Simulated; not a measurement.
## Zn5H4S5: geometry relaxation (part 2 of 3)

The same run, continued: Zn5H4S5 (14 atoms in the cell); DFT PBE, scalar-relativistic, plane waves, PAW, no spin polarisation; cutoff 420 eV, 1×1×5 k-mesh, Gaussian smearing of 0.05 eV. It belongs to a series of runs on one base structure; here: armchair ribbon, 5 formula units a period, edges capped with H.

Geometry of the input (Å; fractional positions):
```
19.5000  0.0000  0.0000
0.0000  9.3000  0.0000
0.0000  0.0000  6.7309
Zn 0.5996  0.5000  0.3333
Zn 0.6993  0.5000  0.8333
Zn 0.4004  0.5000  0.3333
Zn 0.5000  0.5000  0.8333
Zn 0.3007  0.5000  0.8333
S  0.6993  0.5000  0.1667
S  0.5000  0.5000  0.1667
S  0.5996  0.5000  0.6667
S  0.3007  0.5000  0.1667
S  0.4004  0.5000  0.6667
H  0.7681  0.5000  0.7182
H  0.2319  0.5000  0.7182
H  0.7592  0.5000  0.2670
H  0.2408  0.5000  0.2670
```

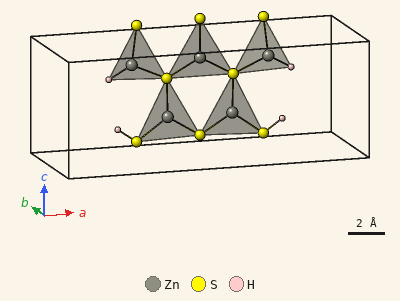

Fig. 1: The geometry at step 2 of the log (polyhedral view of the cell of the calculation, with the vacuum cut short, seen slightly off an axis; polyhedra are completed across the faces of the cell).

## Output, continued
```
relax step   5: F+E_penalty+E_count = -21172.88960888 eV  Δ(F+E_penalty+E_count) = -4.940e-4 eV  max|allowed force component| = 2.233e-2 eV/Å  Δτ_max = 0.0096 Å  P = +0.002 GPa  Ω = 1217.061 Å³  energy of the carried Pulay correction = +3.553e-4 eV  fix = [a, b, alpha, beta, gamma]  reactions: a -0.007, b +0.007 GPa  (5 SCF iters, dr2 threshold 1.77e-7 eV, accepted)
Crystal: 14 atoms, lattice volume = 1218.136 Å³
Basis set: ecut = 420 eV, 23797 PW (Γ), exchange–correlation on 270×128×90 points (8 copies of the dense FFT grid, shifted against one another)
iter 1 solved again at ethr=4.78e-7 eV; its pass at ethr=3.10e-3 eV (dr2=4.49e-4 eV) is discarded
SCF iter   1: F=—  HF=-21172.889435 eV  |F-HF|=—  |Δ(HF+E_count)|=         —  Δρ=2.08e-4  dr2=4.50e-4  ethr=4.78e-7  ⟨swp⟩=2.3  Hψ=708  notcnv=0
preconditioner: auto → Resta (q_TF=auto, 1.780 Å⁻¹)  ε∞=2.0  [insulator: Δε(μ)=3.487 eV  Ē_g=10.194 eV  σ=0.050 eV  W_gap=1.00  n_scr=120 (ndim 8)  ℏωp=10.3 eV  f_vac=0.719  D(μ)=0.00/eV (n_scr^D=0)  ε∞_Penn≈2.0  vacuum switching on, ρ_ref=7.5e-3 e/Å³]
SCF iter   2: F=—  HF=-21172.889339 eV  |F-HF|=—  |Δ(HF+E_count)|=   9.52e-5  Δρ=9.77e-5  dr2=7.30e-5  ethr=4.78e-7  ⟨swp⟩=2.3  Hψ=278  notcnv=0
SCF iter   3: F=—  HF=-21172.889601 eV  |F-HF|=—  |Δ(HF+E_count)|=   2.62e-4  Δρ=3.37e-5  dr2=1.03e-5  ethr=7.76e-8  ⟨swp⟩=2.0  Hψ=292  notcnv=0
SCF iter   4: F=—  HF=-21172.889683 eV  |F-HF|=—  |Δ(HF+E_count)|=   8.20e-5  Δρ=1.24e-5  dr2=1.14e-6  ethr=1.09e-8  ⟨swp⟩=2.0  Hψ=309  notcnv=0
SCF iter   5: F=—  HF=-21172.889683 eV  |F-HF|=—  |Δ(HF+E_count)|=   2.73e-7  Δρ=2.75e-6  dr2=7.65e-8  ethr=1.21e-9  ⟨swp⟩=2.0  Hψ=300  notcnv=0
SCF iter   6: F=-21172.889683 eV  HF=-21172.889683 eV  |F-HF|=1.77e-9  |Δ(HF+E_count)|=   4.37e-8  Δρ=7.42e-7  dr2=6.50e-9  ethr=3.31e-11  ⟨swp⟩=11.7  Hψ=1411  notcnv=0
SCF 6 converged in 6 iterations: F = -21172.889683 eV  dr2 = 6.50e-9
relax step   6: F+E_penalty+E_count = -21172.88968313 eV  Δ(F+E_penalty+E_count) = -7.425e-5 eV  max|allowed force component| = 5.358e-3 eV/Å  Δτ_max = 0.0100 Å  P = +0.002 GPa  Ω = 1218.136 Å³  energy of the carried Pulay correction = +2.488e-4 eV  fix = [a, b, alpha, beta, gamma]  reactions: a +0.000, b +0.007 GPa  (6 SCF iters, dr2 threshold 3.12e-8 eV, accepted)
Initial wavefunctions: pseudopotential atomic-orbital guess (no wavefunctions were taken with the density)
iter 1 solved again at ethr=1.35e-6 eV; its pass at ethr=3.10e-3 eV (dr2=1.27e-3 eV) is discarded
SCF iter   1: F=—  HF=-21172.889063 eV  |F-HF|=—  |Δ(HF+E_count)|=         —  Δρ=2.76e-6  dr2=2.54e-8  ethr=1.35e-6  ⟨swp⟩=3.0  Hψ=1537  notcnv=0
eigensolver tolerance schedule: the retry pair's looser diagonalisation over-reported the residual by 50019.83 of it (diagonalisation noise at an unbounded share of the residual, at the tolerance the schedule requests for it); recorded, not acted on — ethr = c·dr2/N_el stays at c = 1.0e-1
preconditioner: auto → Resta (q_TF=auto, 1.780 Å⁻¹)  ε∞=2.0  [insulator: Δε(μ)=3.489 eV  Ē_g=10.193 eV  σ=0.050 eV  W_gap=1.00  n_scr=120 (ndim 8)  ℏωp=10.3 eV  f_vac=0.719  D(μ)=0.00/eV (n_scr^D=0)  ε∞_Penn≈2.0  vacuum switching on, ρ_ref=7.5e-3 e/Å³]
SCF iter   2: F=—  HF=-21172.889411 eV  |F-HF|=—  |Δ(HF+E_count)|=   3.48e-4  Δρ=2.80e-6  dr2=4.18e-8  ethr=2.70e-11  ⟨swp⟩=3.7  Hψ=507  notcnv=0
SCF iter   3: F=—  HF=-21172.889411 eV  |F-HF|=—  |Δ(HF+E_count)|=   5.78e-9  Δρ=8.71e-7  dr2=2.88e-9  ethr=2.70e-11  ⟨swp⟩=2.0  Hψ=303  notcnv=0
SCF iter   4: F=—  HF=-21172.889411 eV  |F-HF|=—  |Δ(HF+E_count)|=   4.20e-9  Δρ=4.77e-7  dr2=1.96e-9  ethr=3.06e-12  ⟨swp⟩=2.0  Hψ=324  notcnv=0
SCF iter   5: F=—  HF=-21172.889411 eV  |F-HF|=—  |Δ(HF+E_count)|=  5.68e-10  Δρ=1.66e-7  dr2=2.64e-10  ethr=2.08e-12  ⟨swp⟩=2.0  Hψ=297  notcnv=0
SCF iter   6: F=-21172.889411 eV  HF=-21172.889411 eV  |F-HF|=1.82e-11  |Δ(HF+E_count)|=  2.91e-11  Δρ=7.65e-8  dr2=4.80e-11  ethr=1.00e-12  ⟨swp⟩=9.3  Hψ=1058  notcnv=0
SCF 7 converged in 6 iterations: F = -21172.889411 eV  dr2 = 4.80e-11
relax step   7: F+E_penalty+E_count = -21172.88941071 eV  Δ(F+E_penalty+E_count) = +2.724e-4 eV  max|allowed force component| = 5.350e-3 eV/Å  Δτ_max = 0.0000 Å  P = +0.002 GPa  Ω = 1218.136 Å³  fix = [a, b, alpha, beta, gamma]  reactions: a -0.000, b +0.007 GPa  stress off target by 8.32e-4 GPa on what of the cell is left free  SCF on the basis re-selected at this cell (its energy is not comparable with the rows above)  (6 SCF iters)
basis re-selected at this cell: Δ(F+E_penalty+E_count) = +2.724e-4 eV, ΔP = -0.000 GPa vs the last step (what re-selecting the basis moved, of the pressure what is left beyond the Pulay correction that the steps carried, after the strain that the cell walked since its last selection, with what the two solves' SCF thresholds leave and, on support functions, any second-order correction that the steps lacked; it is no measure of the basis error at this ecutwfc). This SCF's stress stands 8.32e-4 GPa from its target on what of the cell is left free (relax.cell.stress_tol is 3.00e-2 GPa) and its largest allowed force component is 5.35e-3 eV/Å (relax.f_tol is 2.00e-2 eV/Å): within both
WARN: The output density's exchange-correlation potential varies sharply where the density is thin. Do not read a vacuum level from v_tot or v_xc, or from such a field of the output density. On a cell that repeats whose density bears no net charge and no dipole along the vacuum's axis use v_es (v_loc + v_h of the components); under efield.dipole_correction with no amplitude use v_es + v_field, which holds any external_charges[].barrier, or the levels of the report's work_function block, which leave it out; under a non-zero efield.amplitude the vacuum is tilted and has no level; on a cell that repeats and bears such a dipole with no correction it is tilted too, and efield.dipole_correction with no amplitude gives each side of its ramp a level where efield: is served; in a cell that repeats whose density bears a net charge (total_charge, or a fill off its count) it is curved and has none; of a slab under crystal.periodic whose density bears no net charge use v_es, which has a level on each side, short of where the two are joined; of another it falls or rises all the way out and has none; of a slab beside external_charges read slab_vacuum_level instead, which it has where they leave it neutral. The grid or the basis barely resolves most such structure, and the values can differ between equally converged runs; as a rule a tighter scf.convergence.dr2_threshold does not remove it. Where the density itself ripples (under the LDA too) a higher basis.ecutwfc lessens it. The files hold the spikes' plane waves up to the density's cutoff. Files: v_tot_of_output_density and the like, and their columns of v_z.tsv (output.write_potential); v_xc_of_output_density and the like, and their columns of v_comp_z.tsv (output.write_potential_components). Measured: with its Gaussian average of σ = 0.25 Å subtracted twice, the exchange-correlation potential is over 0.1 eV at 742 of the grid points where the equally averaged density (valence and model cores) is under 1e-3 e/Å³, and 1.18 eV at the most among them, at an averaged density of 3.7e-6 e/Å³. The input density's (outcome.potential() and, of a run that writes arrays, v_tot and v_xc) is over 0.1 eV, so measured, at 750 points of its own thin density, 1.18 eV at the most. See output.write_potential in the manual, Limitations
SCF converged after 6 iterations
Free energy (F): -21172.889411 eV
Harris-Foulkes:  -21172.889411 eV  (|F-HF|=1.82e-11)
Internal energy: -21172.889411 eV  (E = F + TS)
E sigma→0 (E₀):  -21172.889411 eV
Fermi energy:    -2.642942 eV
--- Per-component energies (eV) ---
  E_band       = -865.226823
  E_kinetic    = 1237.375652
  E_local      = -29761.367500  (includes V_loc(G=0)·N_el)
  E_nonlocal   = 3213.133229
  E_hartree    = 13592.628050
  E_xc         = -1202.491771
  E_vxc        = -735.895325  (∫ρ·V_xc dr)
  E_paw        = -12138.440374  (= ΣΔE_a)
  E_vpaw       = -2003.722207  (= ΣTr[D̂ρ^β])
  E_aug_tail   = -0.006457  (compensation charges beyond the density's cutoff)
  E_ewald      = 3886.279761
  E_smearing   = -0.000000  (= −TS)
  E_closure    = -0.000000  (closes the sum)
  Σ components = -21172.889411   (vs F -21172.889411, Δ=0.00e0)
--- Forces (eV/Å), atoms counted from 1 ---
  atom   1  Zn     0.00358804    -0.00000000    -0.00262609
  atom   2  Zn    -0.00399717     0.00000000     0.00003396
  atom   3  Zn    -0.00358804    -0.00000000    -0.00262609
  atom   4  Zn     0.00000000     0.00000000     0.00534982
  atom   5  Zn     0.00399717     0.00000000     0.00003396
  atom   6  S     -0.00187660     0.00000000     0.00003947
  atom   7  S      0.00000000     0.00000000     0.00024402
  atom   8  S      0.00192003     0.00000000     0.00187605
  atom   9  S      0.00187660     0.00000000     0.00003947
  atom  10  S     -0.00192003     0.00000000     0.00187605
  atom  11  H      0.00377015     0.00000000     0.00031066
  atom  12  H     -0.00377015     0.00000000     0.00031066
  atom  13  H     -0.00202704    -0.00000000    -0.00242923
  atom  14  H      0.00202704    -0.00000000    -0.00242923
  max |Σ_I F_I| component: 3.49e-6 eV/Å
--- Stress (GPa, compression-positive) ---
       -0.000219      -0.000000      -0.000000
       -0.000000       0.006719       0.000000
       -0.000000       0.000000      -0.000832
  P = ⅓ Tr σ = 0.0019 GPa (0.019 kbar)
--- Band table (eV) ---
  k-point 0: bands = ["-16.6514", "-16.6133", "-15.9945", "-15.6241", "-15.5507", "-10.4465", "-10.3927", "-10.3242", "-10.2634", "-10.2462", "-10.1014", "-10.0730", "-10.0021", "-9.9911", "-9.9698", "-9.9655", "-9.9577", "-9.9341", "-9.9061", "-9.8823", "-9.8591", "-9.7171", "-9.6368", "-9.6331", "-9.5090", "-9.5082", "-9.4770", "-9.4744", "-9.4509", "-9.4503", "-8.7082", "-8.7007", "-8.2976", "-8.1775", "-7.4683", "-6.7351", "-6.5306", "-6.0146", "-5.6197", "-5.4630", "-5.4385", "-5.2096", "-4.7175", "-4.5592", "-4.5542", "-4.3968", "-4.3876", "-0.8983", "0.4224", "0.4904", "0.6062", "0.6077", "0.7430", "1.1949", "1.2444", "1.2835", "1.4183", "1.7224", "1.7635", "1.8173", "1.8444"]
  k-point 1: bands = ["-16.6342", "-16.6028", "-15.9673", "-15.6363", "-15.6065", "-10.4201", "-10.4135", "-10.3118", "-10.3047", "-10.2806", "-10.1132", "-10.0808", "-10.0245", "-9.9972", "-9.9696", "-9.9589", "-9.9260", "-9.9218", "-9.9072", "-9.8773", "-9.8649", "-9.7244", "-9.6683", "-9.6681", "-9.5102", "-9.5092", "-9.4947", "-9.4761", "-9.4738", "-9.4634", "-8.7637", "-8.6666", "-8.0386", "-8.0128", "-7.6642", "-6.6342", "-6.1968", "-6.1173", "-5.5745", "-5.5294", "-5.2999", "-5.1527", "-4.8047", "-4.7308", "-4.6449", "-4.5051", "-4.4664", "-0.6388", "0.1126", "0.4335", "0.6235", "0.6514", "0.7830", "1.0784", "1.2723", "1.3186", "1.3410", "1.4911", "1.7097", "1.8670", "1.8864"]
  k-point 2: bands = ["-16.6054", "-16.5853", "-15.8839", "-15.7367", "-15.6568", "-10.4519", "-10.3729", "-10.3478", "-10.3474", "-10.2544", "-10.1413", "-10.1223", "-10.0516", "-9.9873", "-9.9756", "-9.9620", "-9.9084", "-9.8956", "-9.8884", "-9.8751", "-9.8704", "-9.7523", "-9.7278", "-9.6979", "-9.5393", "-9.5119", "-9.5109", "-9.4780", "-9.4748", "-9.4730", "-8.8117", "-8.6083", "-8.0047", "-7.8727", "-7.2112", "-6.6147", "-6.2055", "-5.8931", "-5.6030", "-5.2910", "-5.2111", "-5.1683", "-5.0236", "-4.9061", "-4.8739", "-4.6297", "-4.6161", "-0.0669", "-0.0101", "0.1917", "0.5226", "0.6183", "0.7157", "0.8075", "1.0844", "1.1693", "1.2153", "1.6563", "1.7446", "1.7590", "2.1444"]
--- Relaxed structure (6 steps of the walk, 6 accepted, 1 SCFs on fresh bases) ---
  F+E_penalty+E_count = -21172.88941071 eV   max|allowed force component| = 5.350e-3 eV/Å   (the final SCF, on the basis selected at the relaxed cell)
  cell:  # Å, volume = 1218.1356 Å³
    - [19.5, 0.0, 0.0]
    - [0.0, 9.3, 0.0]
    - [0.0, 0.0, 6.7170420011126195]
  atoms:
    - { symbol: Zn, position: [0.5972971296017785, 0.49999999999999994, 0.3541573039094563] }
    - { symbol: Zn, position: [0.7101284585341572, 0.49999999999999994, 0.8111361088914336] }
    - { symbol: Zn, position: [0.40270287039822156, 0.49999999999999994, 0.3541573039094563] }
    - { symbol: Zn, position: [0.5, 0.49999999999999994, 0.8427079294836319] }
    - { symbol: Zn, position: [0.2898715414658427, 0.49999999999999994, 0.8111361088914336] }
    - { symbol: S, position: [0.6904904361894114, 0.49999999999999994, 0.15318912613813887] }
    - { symbol: S, position: [0.5, 0.49999999999999994, 0.17800085202355154] }
    - { symbol: S, position: [0.6015593836447881, 0.49999999999999994, 0.6840584102419869] }
    - { symbol: S, position: [0.3095095638105886, 0.49999999999999994, 0.15318912613813887] }
    - { symbol: S, position: [0.3984406163552118, 0.49999999999999994, 0.6840584102419869] }
    - { symbol: H, position: [0.7802908472571494, 0.49999999999999994, 0.707936285543975] }
    - { symbol: H, position: [0.21970915274285058, 0.49999999999999994, 0.707936285543975] }
    - { symbol: H, position: [0.7482116115606445, 0.49999999999999994, 0.26431151772141753] }
    - { symbol: H, position: [0.2517883884393554, 0.49999999999999994, 0.26431151772141753] }
--- Löwdin populations: 14 sites ---
  site symbol       q [e]
     0     Zn     10.7060
     1     Zn     10.8199
     2     Zn     10.7060
     3     Zn     10.7059
     4     Zn     10.8199
     5      S      6.6814
     6      S      7.1262
     7      S      7.1222
     8      S      6.6814
     9      S      7.1222
    10      H      1.4326
    11      H      1.4326
    12      H      0.8209
    13      H      0.8209
  spilling = 0.010657 (of n_electrons = 94.000000)
```

## Trajectory as extended XYZ (Å, eV, eV/Å), 7 frames, from step=1 to step=7
```
14
Lattice="19.5000 0.0000 0.0000 0.0000 9.3000 0.0000 0.0000 0.0000 6.7309" Properties=species:S:1:pos:R:3:forces:R:3 step=1 energy=-21172.42338 pressure_GPa=0.10
Zn   11.6930    4.6500    2.2436   -0.0262   0.0000   0.4880
Zn   13.6361    4.6500    5.6091    0.7215   0.0000  -0.7034
Zn    7.8070    4.6500    2.2436    0.0262   0.0000   0.4880
Zn    9.7500    4.6500    5.6091    0.0000   0.0000  -0.3201
Zn    5.8639    4.6500    5.6091   -0.7215   0.0000  -0.7034
S    13.6361    4.6500    1.1218   -0.5127   0.0000   0.0403
S     9.7500    4.6500    1.1218    0.0000   0.0000  -0.0153
S    11.6930    4.6500    4.4873   -0.2718   0.0000   0.2995
S     5.8639    4.6500    1.1218    0.5127   0.0000   0.0403
S     7.8070    4.6500    4.4873    0.2718   0.0000   0.2995
H    14.9784    4.6500    4.8341    0.0813   0.0000  -0.0174
H     4.5216    4.6500    4.8341   -0.0813   0.0000  -0.0174
H    14.8052    4.6500    1.7968   -0.0925   0.0000   0.0607
H     4.6948    4.6500    1.7968    0.0925   0.0000   0.0607
14
Lattice="19.5000 0.0000 0.0000 0.0000 9.3000 0.0000 0.0000 0.0000 6.7267" Properties=species:S:1:pos:R:3:forces:R:3 step=2 energy=-21172.85276 pressure_GPa=-0.01
Zn   11.6629    4.6500    2.3489   -0.0596   0.0000   0.1823
Zn   13.7945    4.6500    5.4965    0.3725   0.0000  -0.3193
Zn    7.8371    4.6500    2.3489    0.0596   0.0000   0.1823
Zn    9.7500    4.6500    5.6565    0.0000   0.0000  -0.0155
Zn    5.7055    4.6500    5.4965   -0.3725   0.0000  -0.3193
S    13.5035    4.6500    1.0417   -0.0826   0.0000   0.2254
S     9.7500    4.6500    1.1792    0.0000   0.0000   0.0724
S    11.7174    4.6500    4.5875   -0.0311   0.0000  -0.1291
S     5.9965    4.6500    1.0417    0.0826   0.0000   0.2254
S     7.7826    4.6500    4.5875    0.0311   0.0000  -0.1291
H    15.1498    4.6500    4.7387   -0.1360   0.0000   0.1041
H     4.3502    4.6500    4.7387    0.1360   0.0000   0.1041
H    14.6166    4.6500    1.8125   -0.0458   0.0000  -0.0917
H     4.8834    4.6500    1.8125    0.0458   0.0000  -0.0917
14
Lattice="19.5000 0.0000 0.0000 0.0000 9.3000 0.0000 0.0000 0.0000 6.7066" Properties=species:S:1:pos:R:3:forces:R:3 step=3 energy=-21172.88552 pressure_GPa=-0.03
Zn   11.6512    4.6500    2.3841    0.0012   0.0000   0.0013
Zn   13.8592    4.6500    5.4448    0.0279   0.0000  -0.0303
Zn    7.8488    4.6500    2.3841   -0.0012   0.0000   0.0013
Zn    9.7500    4.6500    5.6598    0.0000   0.0000   0.0113
Zn    5.6408    4.6500    5.4448   -0.0279   0.0000  -0.0303
S    13.4714    4.6500    1.0368    0.1282   0.0000  -0.0387
S     9.7500    4.6500    1.2090    0.0000   0.0000  -0.0664
S    11.7333    4.6500    4.5964    0.0124   0.0000   0.0437
S     6.0286    4.6500    1.0368   -0.1282   0.0000  -0.0387
S     7.7667    4.6500    4.5964   -0.0124   0.0000   0.0437
H    15.2164    4.6500    4.7137   -0.0774   0.0000   0.0665
H     4.2836    4.6500    4.7137    0.0774   0.0000   0.0665
H    14.6148    4.6500    1.7633   -0.1177   0.0000  -0.0149
H     4.8852    4.6500    1.7633    0.1177   0.0000  -0.0149
14
Lattice="19.5000 0.0000 0.0000 0.0000 9.3000 0.0000 0.0000 0.0000 6.7104" Properties=species:S:1:pos:R:3:forces:R:3 step=4 energy=-21172.88912 pressure_GPa=-0.01
Zn   11.6474    4.6500    2.3793    0.0034   0.0000  -0.0226
Zn   13.8536    4.6500    5.4440   -0.0013   0.0000  -0.0186
Zn    7.8526    4.6500    2.3793   -0.0034   0.0000  -0.0226
Zn    9.7500    4.6500    5.6553    0.0000   0.0000   0.0080
Zn    5.6464    4.6500    5.4440    0.0013   0.0000  -0.0186
S    13.4658    4.6500    1.0277    0.0361   0.0000   0.0533
S     9.7500    4.6500    1.1967    0.0000   0.0000   0.0009
S    11.7317    4.6500    4.5935    0.0155   0.0000   0.0101
S     6.0342    4.6500    1.0277   -0.0361   0.0000   0.0533
S     7.7683    4.6500    4.5935   -0.0155   0.0000   0.0101
H    15.2133    4.6500    4.7312   -0.0102   0.0000   0.0164
H     4.2867    4.6500    4.7312    0.0102   0.0000   0.0164
H    14.5868    4.6500    1.7849   -0.0357   0.0000  -0.0432
H     4.9132    4.6500    1.7849    0.0357   0.0000  -0.0432
14
Lattice="19.5000 0.0000 0.0000 0.0000 9.3000 0.0000 0.0000 0.0000 6.7111" Properties=species:S:1:pos:R:3:forces:R:3 step=5 energy=-21172.88961 pressure_GPa=0.00
Zn   11.6479    4.6500    2.3775    0.0031   0.0000  -0.0010
Zn   13.8511    4.6500    5.4455   -0.0035   0.0000  -0.0133
Zn    7.8521    4.6500    2.3775   -0.0031   0.0000  -0.0010
Zn    9.7500    4.6500    5.6554    0.0000   0.0000   0.0002
Zn    5.6489    4.6500    5.4455    0.0035   0.0000  -0.0133
S    13.4667    4.6500    1.0285    0.0122   0.0000   0.0223
S     9.7500    4.6500    1.1956    0.0000   0.0000   0.0063
S    11.7320    4.6500    4.5933    0.0015   0.0000  -0.0034
S     6.0333    4.6500    1.0285   -0.0122   0.0000   0.0223
S     7.7680    4.6500    4.5933   -0.0015   0.0000  -0.0034
H    15.2140    4.6500    4.7412    0.0021   0.0000   0.0054
H     4.2860    4.6500    4.7412   -0.0021   0.0000   0.0054
H    14.5914    4.6500    1.7775   -0.0163   0.0000  -0.0132
H     4.9086    4.6500    1.7775    0.0163   0.0000  -0.0132
14
Lattice="19.5000 0.0000 0.0000 0.0000 9.3000 0.0000 0.0000 0.0000 6.7170" Properties=species:S:1:pos:R:3:forces:R:3 step=6 energy=-21172.88968 pressure_GPa=0.00
Zn   11.6473    4.6500    2.3789    0.0036   0.0000  -0.0026
Zn   13.8475    4.6500    5.4484   -0.0040   0.0000   0.0000
Zn    7.8527    4.6500    2.3789   -0.0036   0.0000  -0.0026
Zn    9.7500    4.6500    5.6605    0.0000   0.0000   0.0054
Zn    5.6525    4.6500    5.4484    0.0040   0.0000   0.0000
S    13.4646    4.6500    1.0290   -0.0018   0.0000   0.0001
S     9.7500    4.6500    1.1956    0.0000   0.0000   0.0002
S    11.7304    4.6500    4.5948    0.0019   0.0000   0.0019
S     6.0354    4.6500    1.0290    0.0018   0.0000   0.0001
S     7.7696    4.6500    4.5948   -0.0019   0.0000   0.0019
H    15.2157    4.6500    4.7552    0.0037   0.0000   0.0003
H     4.2843    4.6500    4.7552   -0.0037   0.0000   0.0003
H    14.5901    4.6500    1.7754   -0.0020   0.0000  -0.0024
H     4.9099    4.6500    1.7754    0.0020   0.0000  -0.0024
```

Run time: the PBE cell relaxation behind this (14 atoms in its input) took 47 s of wall time on 4 threads of Arm Neoverse V2, with a peak memory of 1.4 GiB. Launch command: `dft run input.yaml --threads 4 --pin off --max-ram 11264MiB --backend cpu --events-out ev --progress --plain --runs-dir out`. The host was shared with other jobs. The program was a development build.
